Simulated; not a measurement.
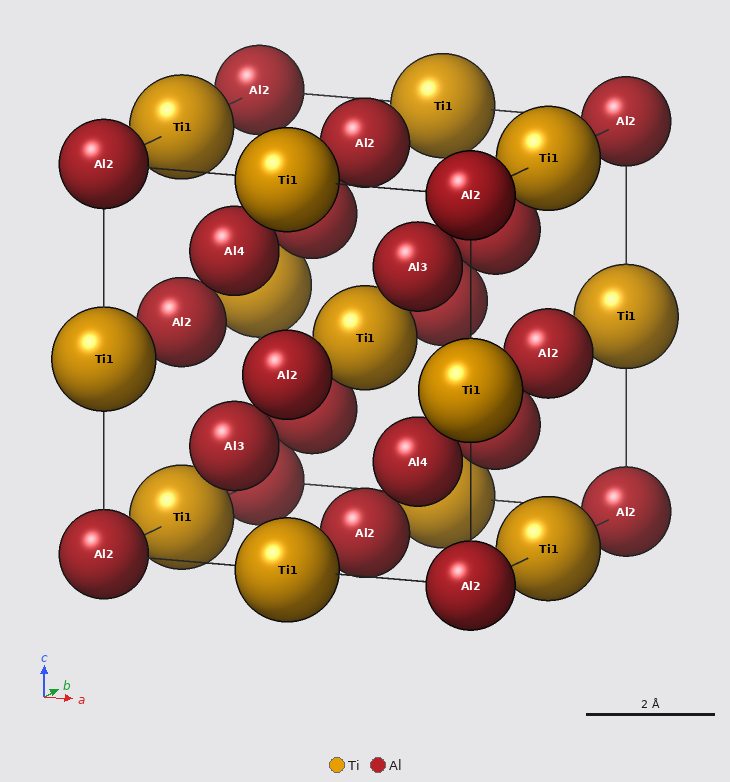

**Figure 1.** The input geometry of run A (spheres-only view of the cell 4 times as large as that of the calculation, set on its symmetry axes, seen slightly off an axis; atoms are numbered from 1 in the order of the input).

**TiAl3: a changed input and its effect**

System: TiAl3 (Fm-3m, 4 atoms in the cell).
Method of run A: DFT PBE, scalar-relativistic, plane waves, PAW, no spin polarisation.

The structure was made by a generator, so it may or may not be a known phase. Text and figures count atoms from 1; the logs count them from 0 in places.

**Input, run A**
```yaml
crystal:
  lattice:
    - [0.0, 3.1340311, 3.1340311]
    - [3.1340311, 0.0, 3.1340311]
    - [3.1340311, 3.1340311, 0.0]
  atoms:
    - { symbol: Ti, position: [0.5, 0.5, 0.5] }
    - { symbol: Al, position: [0.0, 0.0, 0.0] }
    - { symbol: Al, position: [0.25, 0.25, 0.25] }
    - { symbol: Al, position: [0.75, 0.75, 0.75] }
basis:
  ecutwfc: 420
kpoints:
  mp_grid: { grid: [6, 6, 6] }
hamiltonian:
  xc: pbe
scf:
  occupations: { method: gaussian, width: 0.1 }
  lower_state_search: "off"
output:
  forces: true
  stress: true
  eigenvalues: true
```

Command:
```bash
dft run input.yaml --threads 1 --pin off --max-ram 2560MiB --backend cpu --events-out ev --progress --plain --runs-dir out
```

Hardware: 1 thread of AMD EPYC (Zen 5), 192 GiB of memory available, shared host.

**Output, shortened to warnings, some set-up lines, iterations and results (run A)**
```
Basis set: ecut = 420 eV, 1243 PW (Γ), exchange–correlation on 60×60×60 points (8 copies of the dense FFT grid, shifted against one another)
Symmetry: 48 space group operations
k-points: 16 of 216
Initial density: superposition of atomic densities (neutral atoms: chi_scale 0, normalization atom), corrected by the library's trained network
[...]
SCF iter   1: F=—  HF=-4111.980181 eV  |F-HF|=—  |Δ(HF+E_count)|=         —  Δρ=4.55e-3  dr2=7.68e-3  ethr=1.77e-3  ⟨swp⟩=5.5  Hψ=1359  notcnv=0
SCF iter   2: F=—  HF=-4111.979088 eV  |F-HF|=—  |Δ(HF+E_count)|=   1.09e-3  Δρ=2.10e-3  dr2=1.43e-3  ethr=3.66e-5  ⟨swp⟩=1.5  Hψ=436  notcnv=0
SCF iter   3: F=—  HF=-4111.979180 eV  |F-HF|=—  |Δ(HF+E_count)|=   9.26e-5  Δρ=1.86e-4  dr2=9.03e-6  ethr=6.82e-6  ⟨swp⟩=2.6  Hψ=398  notcnv=0
SCF iter   4: F=—  HF=-4111.979181 eV  |F-HF|=—  |Δ(HF+E_count)|=   3.83e-7  Δρ=3.72e-5  dr2=1.04e-6  ethr=4.30e-8  ⟨swp⟩=2.4  Hψ=354  notcnv=0
SCF iter   5: F=-4111.979181 eV  HF=-4111.979181 eV  |F-HF|=8.12e-9  |Δ(HF+E_count)|=   2.53e-8  Δρ=6.34e-6  dr2=2.00e-8  ethr=4.94e-9  ⟨swp⟩=1.9  Hψ=279  notcnv=0
SCF iter   6: F=-4111.979181 eV  HF=-4111.979181 eV  |F-HF|=5.00e-10  |Δ(HF+E_count)|=   3.65e-9  Δρ=9.00e-7  dr2=5.83e-10  ethr=9.51e-11  ⟨swp⟩=1.5  Hψ=750  notcnv=0
SCF 1 converged in 6 iterations: F = -4111.979181 eV  dr2 = 5.83e-10
SCF converged after 6 iterations
Free energy (F): -4111.979181 eV
Harris-Foulkes:  -4111.979181 eV  (|F-HF|=5.00e-10)
Internal energy: -4111.963241 eV  (E = F + TS)
E sigma→0 (E₀):  -4111.971211 eV
Entropy (-TS):   -0.015940 eV (-3.985 meV/atom)
Fermi energy:    10.566386 eV
--- Per-component energies (eV) ---
  E_band       = -142.808768
  E_kinetic    = 347.203809
  E_local      = -1166.641534  (includes V_loc(G=0)·N_el)
  E_nonlocal   = 40.611318
  E_hartree    = 515.731108
  E_xc         = -218.786865
  E_vxc        = -211.638783  (∫ρ·V_xc dr)
  E_paw        = -2451.063513  (= ΣΔE_a)
  E_vpaw       = -183.804863  (= ΣTr[D̂ρ^β])
  E_aug_tail   = 0.000117  (compensation charges beyond the density's cutoff)
  E_ewald      = -1179.017682
  E_smearing   = -0.015940  (= −TS)
  E_closure    = 0.000000  (closes the sum)
  Σ components = -4111.979181   (vs F -4111.979181, Δ=0.00e0)
--- Forces (eV/Å), atoms counted from 1 ---
  atom   1  Ti     0.00000000     0.00000000    -0.00000000
  atom   2  Al    -0.00000000     0.00000000    -0.00000000
  atom   3  Al    -0.00000000    -0.00000000     0.00000000
  atom   4  Al    -0.00000000    -0.00000000     0.00000000
  max |Σ_I F_I| component: 2.78e-17 eV/Å
--- Stress (GPa, compression-positive) ---
        5.774138      -0.000000      -0.000000
       -0.000000       5.774138      -0.000000
       -0.000000       0.000000       5.774138
  P = ⅓ Tr σ = 5.7741 GPa (57.741 kbar)
```

For run B the input was changed thus:
```diff
-    - [0.0, 3.1340311, 3.1340311]
-    - [3.1340311, 0.0, 3.1340311]
-    - [3.1340311, 3.1340311, 0.0]
+    - [0.0, 3.1932793089, 3.1932793089]
+    - [3.1932793089, 0.0, 3.1932793089]
+    - [3.1932793089, 3.1932793089, 0.0]
-    - { symbol: Ti, position: [0.5, 0.5, 0.5] }
+    - { symbol: Ti, position: [0.5, 0.5, 0.5], spin: 1.0 }
+  populations: true
+magnetization:
+  spin_polarized: true
```

What does this change do to the results?

With the same functional and potentials, run B lies 15.1 meV per atom lower. The pressure goes from 5.77 to −0.04 GPa. The volume per atom goes from 15.39 to 16.28 Å³. With spin allowed, the absolute moment of the cell comes to 0.00 μB. The SCF takes 35 iterations against 6. The two runs start from different initial densities, which also moves the count.

**Output, shortened to warnings, some set-up lines, iterations and results (run B)**
```
WARN: the starting moments were not kept: the SCF closed with an absolute magnetisation of 1.0e-5 μB, where they sum to 1 μB in size (1 site). That is at most 0.1 of that sum. Measured as dr2_m measures the in/out step, that magnetisation stands 3.8e-11 eV from none, at or under the dr2_threshold of 1.0e-7 eV: it is no larger than a step whose dr2_m would equal this threshold. The system may hold …
Basis set: ecut = 420 eV, 1243 PW (Γ), exchange–correlation on 64×64×64 points (8 copies of the dense FFT grid, shifted against one another)
Symmetry: 48 space group operations
k-points: 16 of 216
Initial density: superposition of atomic densities (chi_scale 0.1, normalization cell)
[...]
SCF iter   1: F=—  HF=-4112.206063 eV  |F-HF|=—  |Δ(HF+E_count)|=         —  Δρ=1.89e-2 (↑1.89e-2 ↓1.62e-2)  dr2=5.96e-1  dr2_m=8.99e-2  M=0.906 μB ∫|m|=0.954 μB  β_m=0.30  …
SCF iter   2: F=—  HF=-4112.164331 eV  |F-HF|=—  |Δ(HF+E_count)|=   4.17e-2  Δρ=1.59e-2 (↑1.59e-2 ↓1.23e-2)  dr2=3.51e-1  dr2_m=5.85e-2  M=0.867 μB ∫|m|=0.922 μB  β_m=0.30  …
SCF iter   3: F=—  HF=-4112.028349 eV  |F-HF|=—  |Δ(HF+E_count)|=   1.36e-1  Δρ=8.07e-3 (↑6.33e-3 ↓8.07e-3)  dr2=2.33e-2  dr2_m=2.73e-2  M=0.885 μB ∫|m|=0.938 μB  β_m=0.30  …
SCF iter   4: F=—  HF=-4112.028017 eV  |F-HF|=—  |Δ(HF+E_count)|=   3.32e-4  Δρ=5.85e-3 (↑5.53e-3 ↓5.85e-3)  dr2=3.11e-3  dr2_m=1.87e-2  M=0.859 μB ∫|m|=0.912 μB  β_m=0.30  …
SCF iter   5: F=—  HF=-4112.030788 eV  |F-HF|=—  |Δ(HF+E_count)|=   2.77e-3  Δρ=4.74e-3 (↑4.74e-3 ↓4.16e-3)  dr2=1.58e-3  dr2_m=1.17e-2  M=0.844 μB ∫|m|=0.902 μB  β_m=0.30  …
[... 26 lines ...]
SCF iter  32: F=-4112.039727 eV  HF=-4112.039727 eV  |F-HF|=5.72e-8  |Δ(HF+E_count)|=   3.16e-7  Δρ=6.08e-6 (↑1.46e-6 ↓6.08e-6)  dr2=6.56e-8  dr2_m=4.00e-9  M=-0.001 μB …
SCF iter  33: F=-4112.039727 eV  HF=-4112.039727 eV  |F-HF|=2.07e-8  |Δ(HF+E_count)|=   2.12e-8  Δρ=2.50e-6 (↑1.97e-6 ↓2.50e-6)  dr2=2.21e-8  dr2_m=5.11e-11  M=-0.000 μB …
SCF iter  34: F=-4112.039727 eV  HF=-4112.039727 eV  |F-HF|=3.10e-10  |Δ(HF+E_count)|=   2.88e-9  Δρ=5.31e-7 (↑1.24e-7 ↓5.31e-7)  dr2=3.69e-10  dr2_m=3.99e-11  M=-0.000 μB …
SCF iter  35: F=-4112.039727 eV  HF=-4112.039727 eV  |F-HF|=2.73e-12  |Δ(HF+E_count)|=  4.26e-10  Δρ=3.62e-8 (↑3.07e-8 ↓3.62e-8)  dr2=3.48e-12  dr2_m=6.07e-14  M=-0.000 μB …
SCF 1 converged in 35 iterations: F = -4112.039727 eV  dr2 = 3.48e-12
SCF converged after 35 iterations
Magnetization: -0.0000 μB (10.5000 up, 10.5000 down)
Absolute magnetization: 0.0000 μB (∫|ρ↑−ρ↓|, with the PAW one-centre terms)
Spin contamination: 0.0000 ħ² per cell (⟨S²⟩ above its minimum at these occupations)
Per-site moments (μB) at R_I (Å): [(-7.729559627226565e-6, 1.140752663690729), (7.586697704972841e-8, 1.1407526636907288), (-1.2304552938922235e-7, 1.140752663690729), (-1.2304552941960335e-7, 1.1407526636907288)]
Free energy (F): -4112.039727 eV
Harris-Foulkes:  -4112.039727 eV  (|F-HF|=2.73e-12)
Internal energy: -4112.023024 eV  (E = F + TS)
E sigma→0 (E₀):  -4112.031376 eV
Entropy (-TS):   -0.016703 eV (-4.176 meV/atom)
Fermi energy:    9.862765 eV
--- Per-component energies (eV) ---
  E_band       = -156.447149
  E_kinetic    = 343.044280
  E_local      = -1193.774472  (includes V_loc(G=0)·N_el)
  E_nonlocal   = 40.090370
  E_hartree    = 523.413783
  E_xc         = -217.143012
  E_vxc        = -209.474933  (∫ρ·V_xc dr)
  E_paw        = -2450.511948  (= ΣΔE_a)
  E_vpaw       = -183.160161  (= ΣTr[D̂ρ^β])
  E_aug_tail   = 0.000124  (compensation charges beyond the density's cutoff)
  E_ewald      = -1157.142149
  E_smearing   = -0.016703  (= −TS)
  E_closure    = -0.000000  (closes the sum)
  Σ components = -4112.039727   (vs F -4112.039727, Δ=0.00e0)
--- Forces (eV/Å), atoms counted from 1 ---
  atom   1  Ti     0.00000000    -0.00000000    -0.00000000
  atom   2  Al    -0.00000000    -0.00000000    -0.00000000
  atom   3  Al    -0.00000000    -0.00000000     0.00000000
  atom   4  Al    -0.00000000     0.00000000     0.00000000
  max |Σ_I F_I| component: 9.25e-18 eV/Å
--- Stress (GPa, compression-positive) ---
       -0.038804      -0.000000      -0.000000
        0.000000      -0.038804       0.000000
        0.000000       0.000000      -0.038804
  P = ⅓ Tr σ = -0.0388 GPa (-0.388 kbar)
--- Löwdin populations: 4 sites ---
  site symbol       q [e]    m [muB]
     0     Ti     11.5777    -0.0000
     1     Al      2.9859    -0.0000
     2     Al      3.1123     0.0000
     3     Al      3.1123     0.0000
  spilling = 0.010084 (of n_electrons = 21.000000)
```

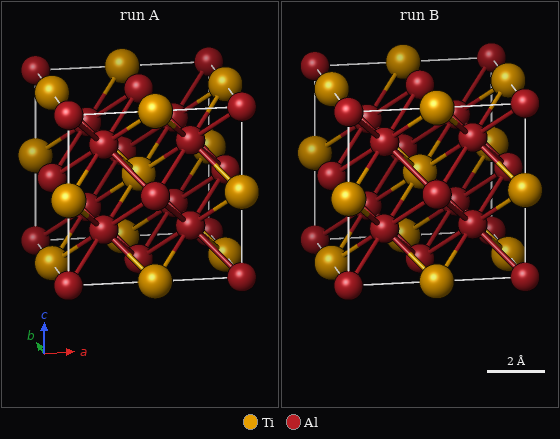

**Figure 2.** The two input geometries at one scale (ball-and-stick view of the cell 4 times as large as that of the calculation, set on its symmetry axes, seen slightly off an axis). No atom moves by more than 0.005 Å relative to the cell. The volume changes by +5.8 %, with a = b = c 6.268 → 6.387 Å (+1.9 %). Among the contacts that change: Al–Ti 2.714 → 2.765 Å, Al–Al 2.714 → 2.765 Å.

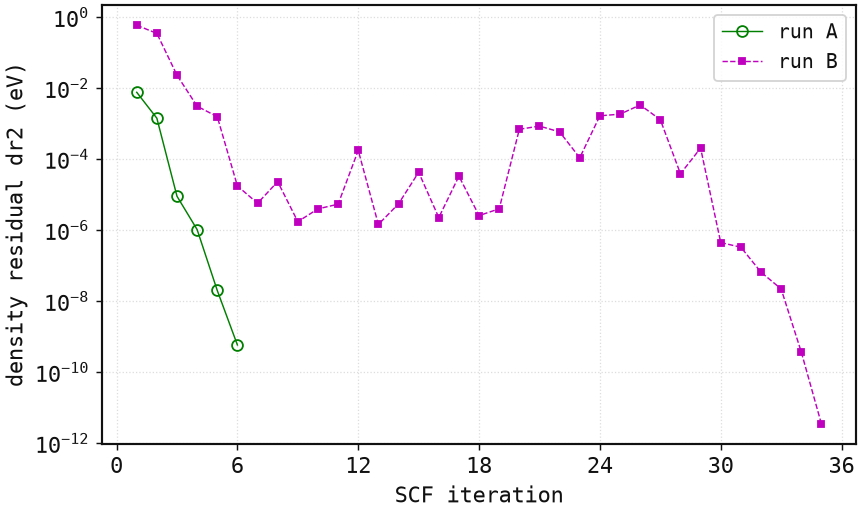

**Figure 3.** Convergence of the two runs: density residual dr2 against the SCF iteration. Run A takes 6 iterations in all, and run B takes 35.

**The two runs side by side**

| quantity | run A | run B |
| --- | --- | --- |
| outcome | converged | converged |
| free energy per atom (eV) | −1027.9948 | −1028.0099 |
| energy per atom, smearing taken to zero (eV) | −1027.9928 | −1028.0078 |
| gap on the mesh (eV) | 0.00 | 0.00 |
| pressure (GPa) | 5.77 | −0.04 |
| volume per atom (Å³) | 15.39 | 16.28 |
| largest force (eV/Å) | 0.000 | 0.000 |
| SCF iterations | 6 | 35 |
| irreducible k-points | 16 | 16 |
| plane waves at Γ | 1243 | 1243 |
| net moment of the cell (μB) | – | 0.00 |
| absolute moment of the cell (μB) | – | 0.00 |
| wall time (shared host) | 0.65 s | 3.4 s |

For run A: The cell is under a pressure of 5.8 GPa at this level, so it is not at its volume of zero pressure. For run B: Warnings: starting moments were lost or changed.
